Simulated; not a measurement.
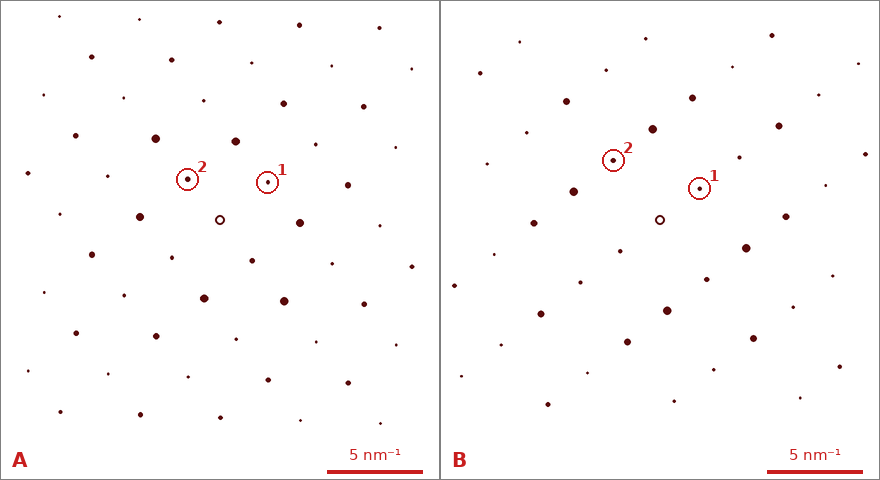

Kinematic electron diffraction patterns (200 kV, B = 0.5 Å², same scale) along [1-10] of the run's own cell, for the start and the end of one relaxation of TiSi2 with DFT, PAW plane waves, lda. k mesh 8×8×7. The start is a generated model structure, and the relaxation ends in the nearest stationary point of its symmetry, not necessarily the ground state. Spot 1 is -1 -1 0 and spot 2 is 0 0 -1 in both.

Start structure:

```yaml
crystal:
  lattice:
    - [1.78866, 3.09804, 0.00000]
    - [-1.78866, 3.09804, 0.00000]
    - [0.00000, 0.00000, 3.64689]
  atoms:
    - { symbol: Ti, position: [0.00000, 0.00000, 0.00000] }
    - { symbol: Si, position: [0.33333, 0.33333, 0.50000] }
    - { symbol: Si, position: [0.66667, 0.66667, 0.50000] }
```

Question: Which pattern belongs to the start structure, and which to the relaxed one?

Answer: A is the start: its cell gives d(1) = 3.098 Å, d(2) = 3.647 Å and an angle of 90.0°. B is the relaxed structure, with d(1) = 3.742 Å (+20.8 %), d(2) = 2.503 Å (-31.4 %) and 90.0°.

Question: Name reflections whose intensity changes strongly on relaxation.

Answer: 3 3 0 goes from 19 to 48 % of the strongest spot; 0 0 2 goes from 100 to 49 % of the strongest spot.

Question: Summarise the relaxation behind the change.

Answer: The volume changed by +0.1 % to 13.49 Å³ an atom; the fractional coordinates hardly changed; the space group stayed P6/mmm (No. 191); the free energy fell by 570 meV an atom. Relaxed cell: a = 4.321 Å, b = 4.321 Å, c = 2.503 Å, α = 90.00°, β = 90.00°, γ = 60.00°.

Cost: the run behind this (3 atoms in its input) took 48 s of wall time on 2 threads of Arm Neoverse N1. Command: `dft run input.yaml --threads 2 --pin off --max-ram 3584MiB --backend cpu --events-out ev --progress --plain --runs-dir out`. The host was shared with other jobs. The program was a development build.
